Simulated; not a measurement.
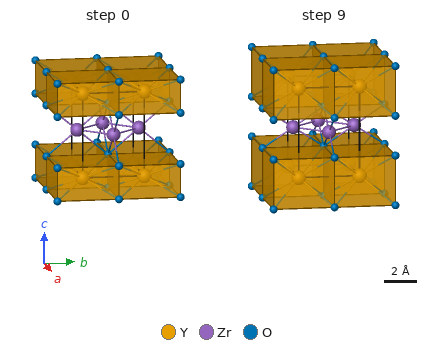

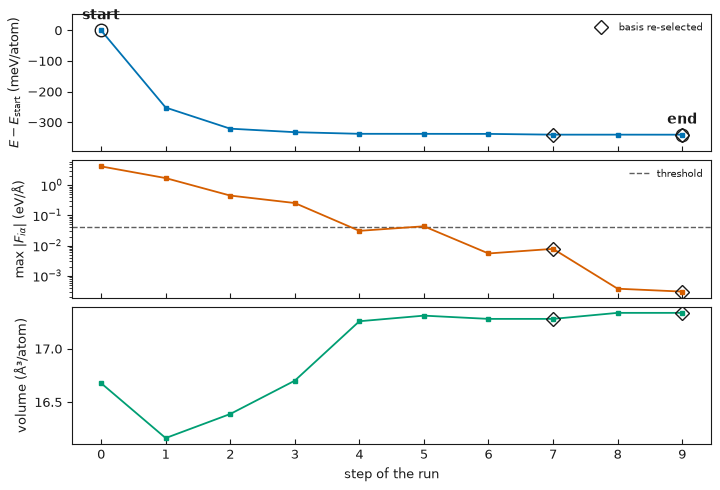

First and last geometry of a relaxation of crystalline YZr2O2 (a generated structure, set up in P4/mmm) (coarse preliminary run), with the history of the run. Style: polyhedral. Shown: the cell of the calculation, slightly off an axis.

Computed with DFT PBE, scalar-relativistic, plane waves, PAW.

Input file:
```yaml
crystal:
  lattice:
    - [3.93077592, 0.0, 0.0]
    - [0.0, 3.93077592, 0.0]
    - [0.0, 0.0, 5.39705605]
  atoms:
    - { symbol: "Y", position: [0.0, 0.0, 0.0] }
    - { symbol: Zr, position: [0.5, 0.0, 0.5] }
    - { symbol: Zr, position: [0.0, 0.5, 0.5] }
    - { symbol: O, position: [0.5, 0.5, 0.80279011] }
    - { symbol: O, position: [0.5, 0.5, 0.19720989] }
basis:
  ecutwfc: 420
kpoints:
  mp_grid: { grid: [4, 4, 4] }
hamiltonian:
  xc: pbe
scf:
  occupations: { method: gaussian, width: 0.1 }
  lower_state_search: "off"
output:
  forces: true
  stress: true
  eigenvalues: true
relax:
  adjacent_minimum: "off"
  f_tol: 0.04
  max_steps: 70
  cell: { stress_tol: 0.4 }
```

Command:
```bash
dft run input.yaml --threads 1 --pin off --max-ram 2560MiB --backend cpu --events-out ev --progress --plain --runs-dir out
```

What do the curves and the structures tell?

Answer. It converged. The largest moves relative to the cell, 0.46 Å, are those of O4 and O5. O4 goes along −c. Zr and Y stay in place. The volume changes by +3.9 %, with a = b 3.931 → 3.891 Å (−1.0 %), c 5.397 → 5.726 Å (+6.1 %). Among the contacts that change: Zr2–O4 2.556 → 2.324 Å, Y1–O4 2.976 → 3.178 Å, Y1–Zr2 3.338 → 3.461 Å, Zr2–Zr3 2.779 → 2.751 Å. The space group stays P4/mmm (No. 123). Over 7 accepted moves (9 points after the start) the energy falls by 340 meV per atom. The largest force component goes from 4.2 to 0.0003 eV/Å. The pressure goes from −4.49 to 0.04 GPa. The SCF was repeated twice at an unchanged geometry on a basis and grid sized afresh for the cell, which shifted the energy by 2.5 meV per atom at most. The run took 46 s on 1 thread of Intel(R) Xeon(R) Processor @ 2.70GHz, with other jobs on the host, peak memory 0.41 GiB.

Limits of the set-up: the k-point mesh may be coarse for a cell with partly filled bands.
